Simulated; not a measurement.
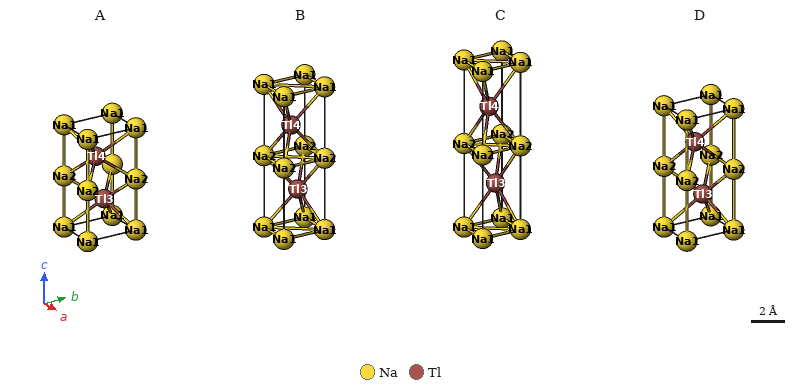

4 geometries from one relaxation of crystalline NaTl (built on the nickel arsenide_194 type), in shuffled order. Style: ball-and-stick. Shown: the cell of the calculation, slightly off an axis.

Case: nickel arsenide type (P6_3/mmc, No. 194).

The calculation used an electronic-structure code, DFT r2SCAN, scalar-relativistic, plane waves, PAW. Settings: plane-wave cutoff 500 eV; k-point mesh 12 × 12 × 8; occupations gaussian; smearing width 0.1 eV; no spin polarisation; cell and atoms relaxed; force threshold 0.01 eV/Å; at most 80 steps.

**Put them in the order of the run, from the start to the converged end.**

A, D, B, C. They are steps 0, 4, 10, 21, at +0.882 eV per cell of the calculation, +0.635 eV per cell of the calculation, +0.398 eV per cell of the calculation relative to the last. After 17 accepted moves (21 points after the start) the energy has fallen by 0.882 eV per cell of the calculation. All forces vanish by symmetry, so only the cell relaxes. The pressure goes from 2.46 to 0.00 GPa. The line search rejected the trial step at point 9 of the run, counted from 0. At 3 points the geometry stayed and the basis and grid were re-selected for the new cell (energy shift of 0.106 eV per cell of the calculation at most each time). No atom moves by more than 0.005 Å relative to the cell. The volume changes by +0.7 %, with a = b 4.509 → 3.540 Å (−21.5 %), c 6.441 → 10.523 Å (+63.4 %). Among the contacts that change: Na1–Na2 3.221 → 5.261 Å, Na1–Na1 4.509 → 3.540 Å, Na1–Tl3 3.061 → 3.331 Å. Bonds break: Na1–Na2 (3.22 → 5.26 Å). Bond angles that change, for instance: Na1–Tl3–Na2 63.5° → 104.3°, Tl3–Na1–Tl3 94.9° → 64.2°, Na1–Tl3–Na1 94.9° → 64.2°. The space group stays P6_3/mmc (No. 194).

Cost: the r2SCAN cell relaxation behind this (4 atoms in its input) took 6 min (wall time) on one thread of Intel Xeon 6975P-C (Granite Rapids), with a peak memory of 0.87 GiB. Command: `dft run input.yaml --threads 1 --pin off --max-ram 2560MiB --backend cpu --events-out ev --progress --plain --runs-dir out`. The host was shared with other jobs. The program was a development build.
